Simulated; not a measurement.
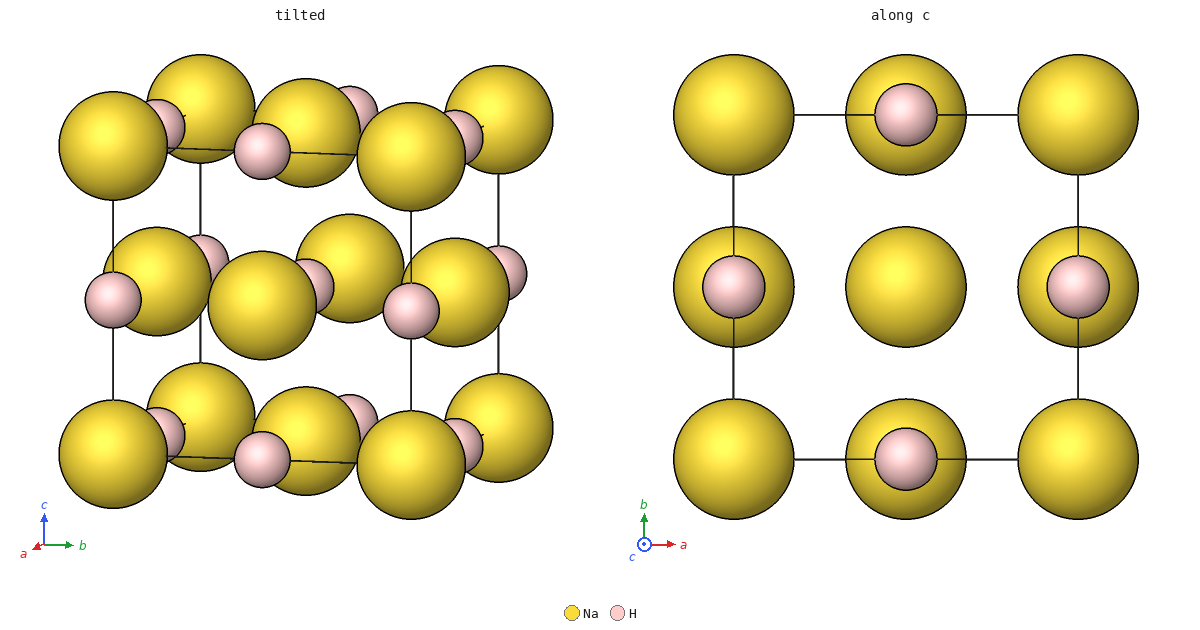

Structure drawing (spheres-only), viewed slightly off an axis and along the c axis. One conventional unit cell is outlined, and atoms on its boundary appear in each equivalent place.

NaH, rock salt (NaCl type), space group Fm-3m (No. 225), a = 4.795 Å, b = 4.795 Å, c = 4.795 Å, α = 90.00°, β = 90.00°, γ = 90.00°. Its origin is a structure type filled with these elements by a generator (whether the compound takes this form wasn't checked). Earlier steps of the study, as a rule a relaxation of our own, may have changed the cell and positions, so they can lie some per cent off the listed ones. An electronic-structure calculation with the program was run on it.

This one geometry was computed with an electronic-structure code (DFT, plane waves, PAW) at four levels of theory: r2SCAN, HSE06, PBE0 and PBE. It was relaxed beforehand with r2SCAN.

> How does the band gap change with the level of theory?

PBE: a gap of 3.80 eV, indirect; r2SCAN: a gap of 4.40 eV, indirect; HSE06: a gap of 4.85 eV, indirect; PBE0: a gap of 5.58 eV, indirect.

> Collect the results in a table.

| level | cutoff (eV) | k-mesh of the run's cell | gap (eV) | pressure (GPa) |
| --- | --- | --- | --- | --- |
| r2SCAN | 500 | 10×10×10 | 4.40 | 0.0 |
| HSE06 | 420 | 6×6×6 | 4.85 | 0.2 |
| PBE0 | 420 | 6×6×6 | 5.58 | 0.2 |
| PBE | 420 | 10×10×10 | 3.80 | 0.6 |

Gaps are taken on the k-mesh, the band path or extra points of each run.

Wall times with 2 atoms in the input: PBE band structure, 1.2 s; r2SCAN single point, 2.8 s; HSE06 single point, 22 s; PBE0 single point, 22 s. They ran on 2 threads of Arm Neoverse N1. Launch command: `dft run input.yaml --threads 2 --pin off --max-ram 2211MiB --backend cpu --events-out ev --progress --plain --runs-dir out`. Each time covers all that its run computed. The hosts were shared, and the program was a development build.
